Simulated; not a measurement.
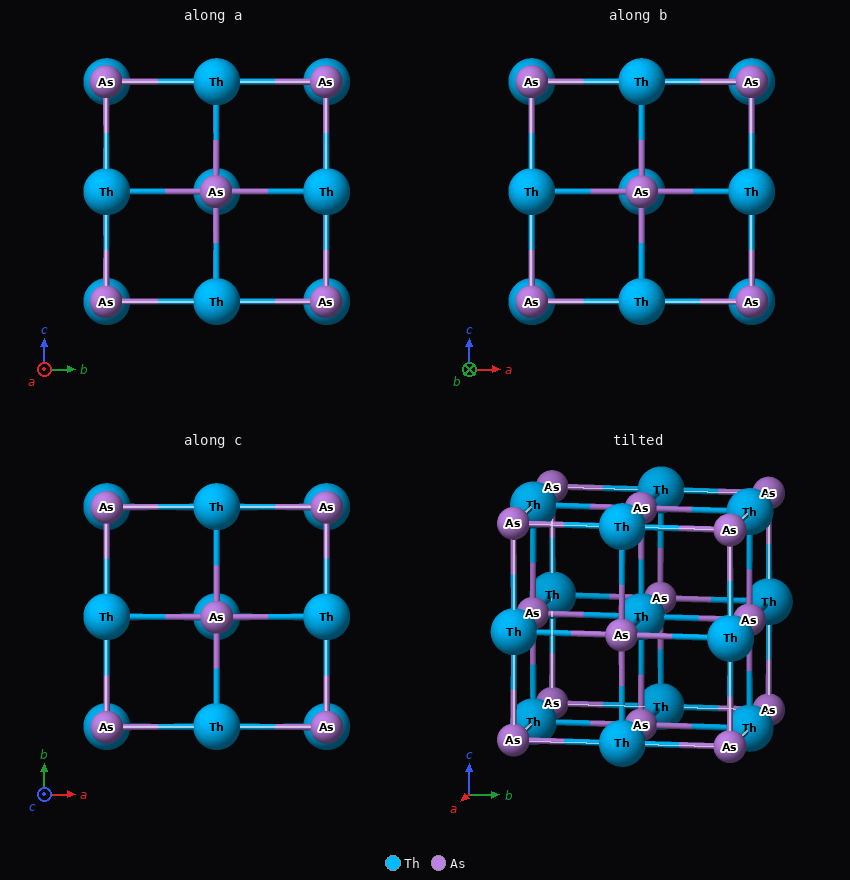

A ball-and-stick picture of a crystal structure, seen along the a axis, along the b axis, along the c axis and slightly off an axis. The edges of the drawn cell (a repeat of the simulation cell) are marked.

Lattice parameters: a = 6.0067 Å, b = 6.0067 Å, c = 6.0067 Å, α = 90.000°, β = 90.000°, γ = 90.000°.

### Give the structure in the form of a CIF in P1 with every atom of the cell, with free fractional coordinates to two decimals.

```cif
data_structure
_symmetry_space_group_name_H-M 'P 1'
_symmetry_Int_Tables_number 1
_cell_length_a 6.0067
_cell_length_b 6.0067
_cell_length_c 6.0067
_cell_angle_alpha 90.000
_cell_angle_beta 90.000
_cell_angle_gamma 90.000
_cell_volume 216.72
loop_
_atom_site_label
_atom_site_type_symbol
_atom_site_fract_x
_atom_site_fract_y
_atom_site_fract_z
_atom_site_occupancy
Th1 Th 0.50 0.00 0.00 1
Th2 Th 0.00 0.50 0.00 1
Th3 Th 0.00 0.00 0.50 1
Th4 Th 0.50 0.50 0.50 1
As1 As 0.50 0.50 0.00 1
As2 As 0.00 0.00 0.00 1
As3 As 0.00 0.50 0.50 1
As4 As 0.50 0.00 0.50 1
```

The structure was taken from a structure type known for this compound. The cell was then strained or its atoms displaced on purpose. It was the input of a calculation with the program.

Cost: the PBE single point with spin-orbit coupling behind this (2 atoms in its input) took 20 s of wall time on 4 threads of Arm Neoverse V1, with a peak memory of 0.86 GiB. Command: `dft run input.yaml --threads 4 --pin off --max-ram 8192MiB --backend cpu --events-out ev --progress --plain --runs-dir out`. The host was shared, and the program was a development build.
